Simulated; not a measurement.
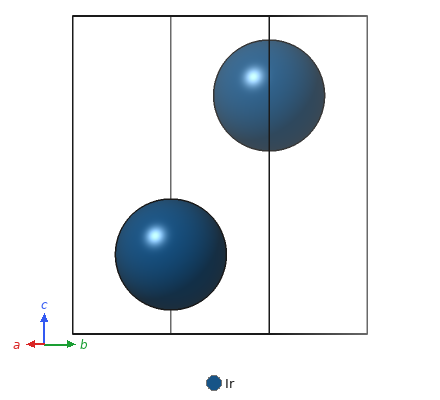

Ir (P6_3/mmc, No. 194): the geometry relaxed at fixed volume with DFT r2SCAN, scalar-relativistic, plane waves, PAW; the starting structure was generated, so it need not be a known form of this composition.

Space group P6_3/mmc (No. 194). a = 2.701 Å, b = 2.701 Å, c = 4.373 Å, α = 90.00°, β = 90.00°, γ = 120.00°
```tsv
atom	site	symmetry	x	y	z
Ir	2d	-6m2	0.3333	0.6667	0.7500
```

**What will a HAADF-like image along [210] show? Simulated incoherent Z contrast: every atom adds Z^1.6 spread by a probe of 0.76 Å full width; channelling and multiple scattering are left out.**

The columns repeat on a rectangular net of 1.35 × 2.19 Å (plane group p2mm). All columns are alike (Ir). The shortest distance between visible columns is 1.35 Å in projection. Along the beam the structure repeats every 4.68 Å (by the cell; the image doesn't show it).

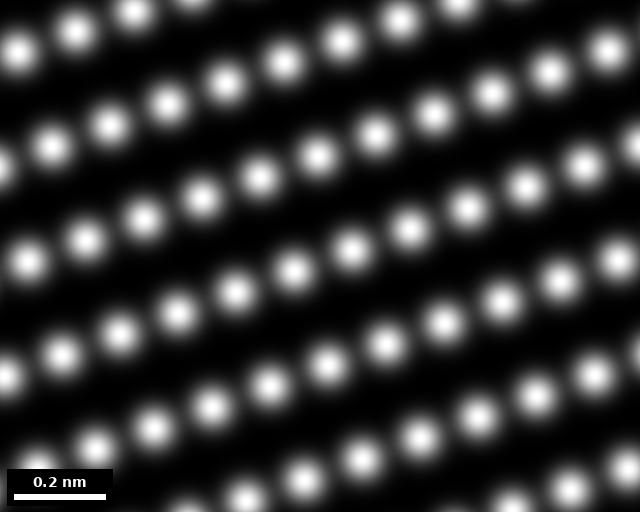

The simulated image.

Run time: the r2SCAN fixed-volume relaxation behind this (2 atoms in its input) needed 12 s on 2 threads (processor not recorded). The program was a development build.
